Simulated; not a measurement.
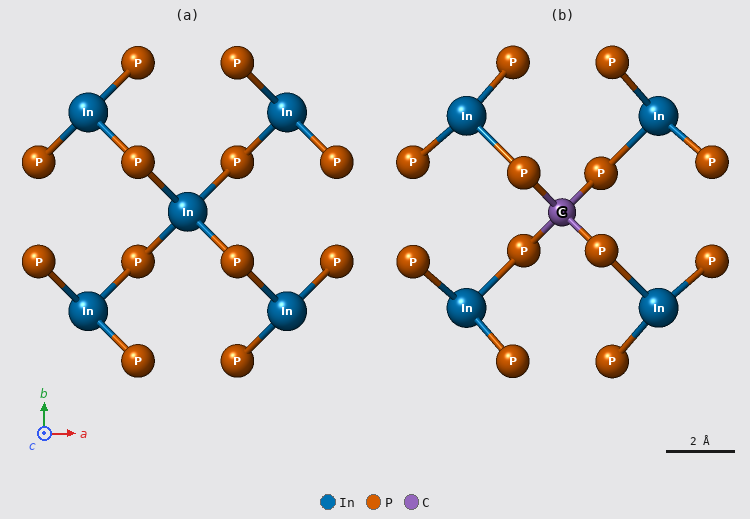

Left: perfect InP. Right: the same region with one point defect, after relaxing the atoms in a supercell of 64 sites. The picture is a ball-and-stick view of the atoms within 5.4 Å of one point, in a slice 5.0 Å thick across the line of sight, seen along the c axis.

The calculation used DFT, PBEsol, PAW, plane waves. Settings: plane-wave cutoff 420 eV; k-point mesh 1 × 1 × 1; mesh shifted by (0.25, 0.25, 0.25); no spin polarisation. Fermi-Dirac smearing of 0.01 eV. A uniform background neutralises the charged cell. The axes drawn are those of the host's conventional cell.

> Which defect is it?

An indium atom is replaced by carbon.

The charge state of the cell is +1.

> How does the lattice respond?

In the host the In atom has 4 P at 2.55 Å; the C atom ends with 4 P at 1.98 to 2.00 Å. Of the host's atoms, a phosphorus atom moves furthest from its site, by 0.58 Å.

Limits of the set-up: the cell is charged, on a uniform background, and energies carry no finite-size correction.

Run time: the PBEsol relaxation behind this (64 atoms in its input) took 12 s of wall time on one NVIDIA GB300 GPU, with 8 threads of Arm Neoverse V2. The machine was shared, so the time is rough. The program was a development build.
